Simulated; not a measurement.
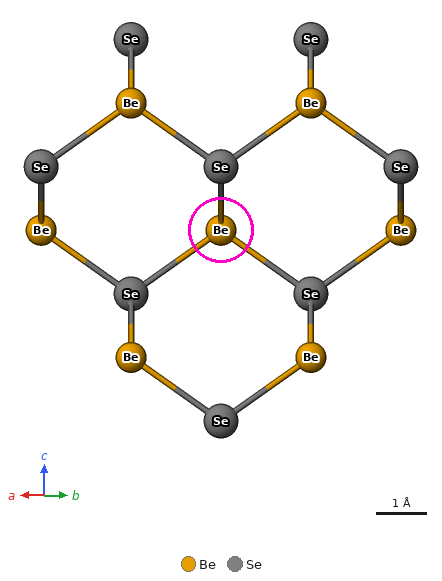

Perfect BeSe. Style: ball-and-stick. Shown: the atoms within 4.6 Å of one point, in a slice 4.2 Å thick across the line of sight, along [110].

All numbers below come from DFT, PBEsol, PAW, plane waves. (plane-wave cutoff 420 eV; k-point mesh 1 × 1 × 1; mesh shifted by (0.25, 0.25, 0.25); no spin polarisation) Fermi-Dirac smearing of 0.01 eV. A uniform background neutralises the charged cell. The axes drawn are those of the host's conventional cell.

A beryllium atom is taken out (a vacancy) at the ringed place, in charge state −2. The supercell has 64 sites, and the atoms are relaxed at the host's cell.

Question: Predict the relaxed surroundings of the defect.

Answer: Around the empty Be site the host had 4 Se at 2.22 Å; after relaxation the nearest atoms are 4 Se at 2.17 to 2.18 Å. Of the host's atoms, a beryllium atom moves furthest from its site, by 0.08 Å.

The relaxed defect, seen from the same direction:

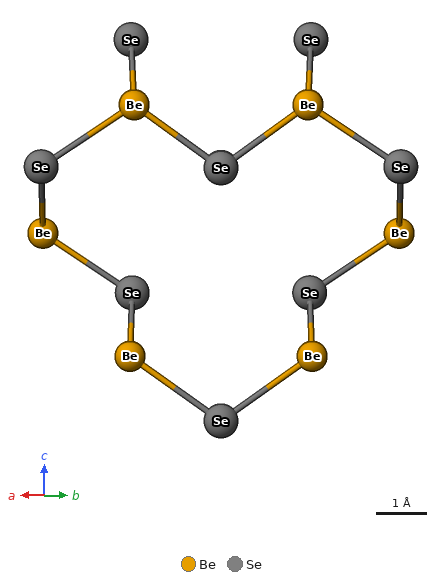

Limits of the set-up: the cell is charged, on a uniform background, and energies carry no finite-size correction.

Cost: a run of the PBEsol relaxation behind this (63 atoms in its input) took 3.1 s of wall time on one NVIDIA GB200 GPU, with 8 threads of Arm Neoverse V2. Command: `dft run in.yaml --threads 8 --pin off --max-ram 118750MiB --runs-dir r --events-out ev --progress --plain --backend cuda --devices 0, --max-vram 170GiB`. The machine was shared, so the time is rough. The program was a development build.
